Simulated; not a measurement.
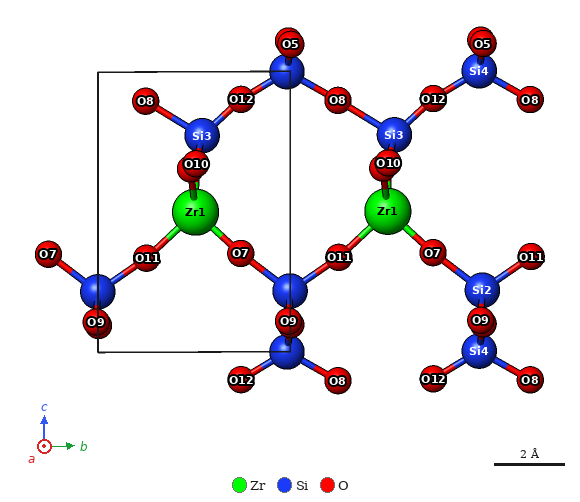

Solid ZrSi₃O₈ (a generated structure, set up in P1) (coarse preliminary run), before the relaxation. A ball-and-stick model of the cell of the calculation, reduced to other axes, repeated 1 × 2 × 1 with one cell outlined, seen along the a axis. Lengths and directions refer to the drawn axes.

The calculation used DFT PBE, scalar-relativistic, plane waves, PAW.

The input:
```yaml
crystal:
  lattice:
    - [5.5064684856, 0.0857074509, 0.0138785885]
    - [0.0857074509, 5.5021153778, 0.0863388014]
    - [0.0202641168, 0.1260632198, 8.025979364]
  atoms:
    - { symbol: Zr, position: [0.4926715776, 0.5128792636, 0.5008209928] }
    - { symbol: Si, position: [0.0011170861, 0.5042639923, 0.7836648094] }
    - { symbol: Si, position: [0.4585123167, 0.0023171846, 0.2281184521] }
    - { symbol: Si, position: [0.0173412653, -0.014322846, 0.0008450234] }
    - { symbol: O, position: [-0.0026707046, 0.7489079166, 0.9037336467] }
    - { symbol: O, position: [0.5193274633, 0.228969653, 0.3464336103] }
    - { symbol: O, position: [0.2576321538, 0.498480085, 0.6489615726] }
    - { symbol: O, position: [0.7520359484, 0.0058642066, 0.1042649672] }
    - { symbol: O, position: [0.009445727, 0.2469554731, 0.8913590983] }
    - { symbol: O, position: [0.49088828, 0.7675439758, 0.3281964972] }
    - { symbol: O, position: [0.747576911, 0.4879403334, 0.6643862007] }
    - { symbol: O, position: [0.2561219752, 0.010200762, 0.0992151293] }
basis:
  ecutwfc: 420
kpoints:
  mp_grid: { grid: [4, 4, 2] }
hamiltonian:
  xc: pbe
scf:
  occupations: { method: gaussian, width: 0.1 }
  lower_state_search: "off"
output:
  forces: true
  stress: true
  eigenvalues: true
relax:
  adjacent_minimum: "off"
  f_tol: 0.025
  max_steps: 60
  cell: { stress_tol: 0.25 }
```

Launched with:
```bash
dft run input.yaml --threads 4 --pin off --max-ram 8192MiB --backend cpu --events-out ev --progress --plain --runs-dir out
```

Question: What does the optimiser find from here?

Answer: The energy falls by 255 meV per atom in 13 accepted moves (16 points after the start). The largest force component goes from 7.4 to 0.0043 eV/Å. The pressure goes from 3.00 to −0.04 GPa. The line search rejected the trial step at point 10 of the run, counted from 0. At 2 points the geometry stayed and the basis and grid were re-selected for the new cell (energy shift of 2.5 meV per atom at most each time). O7 moves most relative to the cell: 0.78 Å roughly along [−1 3 2]. By element the largest moves are O 0.78 Å, Si 0.38 Å, Zr 0.19 Å. The drawn cell changes as follows: a 5.503 → 5.371 Å (−2.4 %), b 5.507 → 5.373 Å (−2.4 %), c 8.027 → 7.625 Å (−5.0 %), α 89.7° → 90.0°, β 88.2° → 90.0°, γ 88.2° → 89.0°; the volume changes by −9.5 %. Among the contacts that change: Si3–O8 1.894 → 1.629 Å, Zr1–O7 1.755 → 1.954 Å, Si2–O7 1.775 → 1.635 Å, Si3–O10 1.506 → 1.626 Å. Among the angles between lasting bonds that change: Zr1–O7–Si2 173.8° → 143.2°, Zr1–O11–Si2 168.9° → 140.1°, Zr1–O10–Si3 165.4° → 140.1°. The space group, which depends on the tolerance, stays P1 (No. 1). Cost: 47 s on 4 threads of Intel(R) Xeon(R) 6975P-C (Granite Rapids), on a shared host, peak memory 0.72 GiB.

Final geometry:

```
Zr Si O
1.0
     5.37237    0.04575    0.00045
     0.04575    5.37074   -0.00183
     0.00224    0.00087    7.62470
Zr Si O
1 3 8
Direct
  0.47979 0.48012 0.50004
  0.97516 0.52371 0.76976
  0.52399 0.97546 0.23021
  0.02317 0.02284 0.99998
  0.04144 0.75979 0.89447
  0.53117 0.14299 0.40922
  0.14283 0.53182 0.59089
  0.76099 0.04171 0.10641
  0.03714 0.26033 0.86831
  0.53732 0.68572 0.29170
  0.68554 0.53769 0.70826
  0.26149 0.03782 0.13074
```

The end point in the same view:

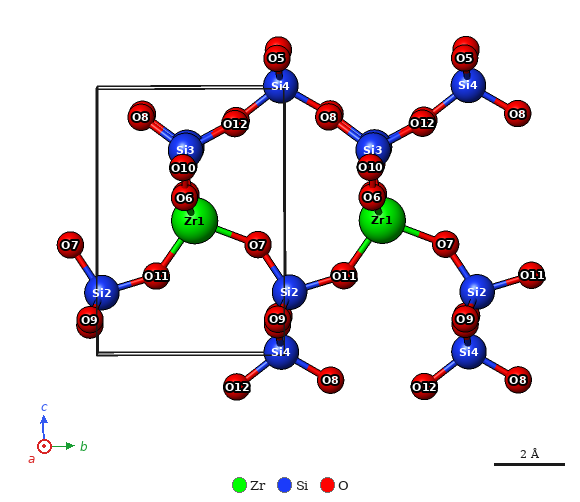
